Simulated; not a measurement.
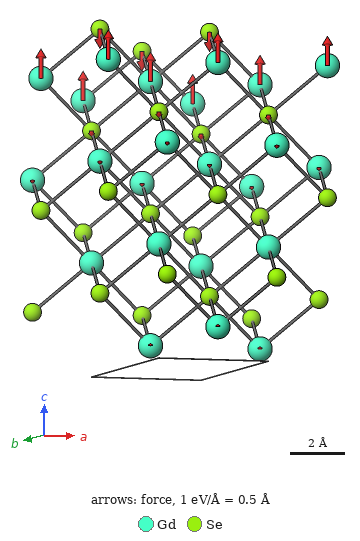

Starting geometry of a slab of composition GdSe (cut from the Fm-3m phase) with the computed forces as red arrows. The picture is a ball-and-stick view of the cell of the calculation, outlined in the plane, without the vacuum, seen from a free direction.

The slab is the (1 1 1) face of GdSe.

Computed with DFT PBE, scalar-relativistic, plane waves, PAW. Settings: plane-wave cutoff 420 eV; k-point mesh 9 × 9 × 1; occupations gaussian; smearing width 0.1 eV; collinear spin; dipole correction; atoms relaxed in a fixed cell; force threshold 0.02 eV/Å; at most 60 steps.

Q: What follows when this structure is relaxed?

A: It isn't relaxed: the largest force vector, on a Gd atom, is 2.32 eV/Å. The atoms end up moving mostly along the starting forces (cosine between the two patterns 0.91). The energy falls by 0.329 eV per cell of the calculation in 4 accepted moves (5 points after the start). Largest force component: 2.3 eV/Å at the start, 0.0052 eV/Å at the end. 1 step only repeated the SCF at the same geometry. The largest move relative to the layer's centre is that of a Gd atom, 0.21 Å along the normal (+c). Largest moves by element: Gd 0.21 Å, Se 0.07 Å. The cell stays as it was. Among the contacts that change: Gd–Se 2.928 → 2.775 Å, Gd–Se 2.928 → 3.066 Å, Gd–Se 2.928 → 2.883 Å, Gd–Se 2.928 → 2.954 Å. Bond angles that change, for instance: Se–Gd–Se 180.0° → 171.7°, Gd–Se–Gd 90.0° → 96.5°, Se–Gd–Se 90.0° → 96.5°. The run took 3 min on 4 threads of Arm Neoverse V2, with other jobs on the host, peak memory 1.5 GiB.
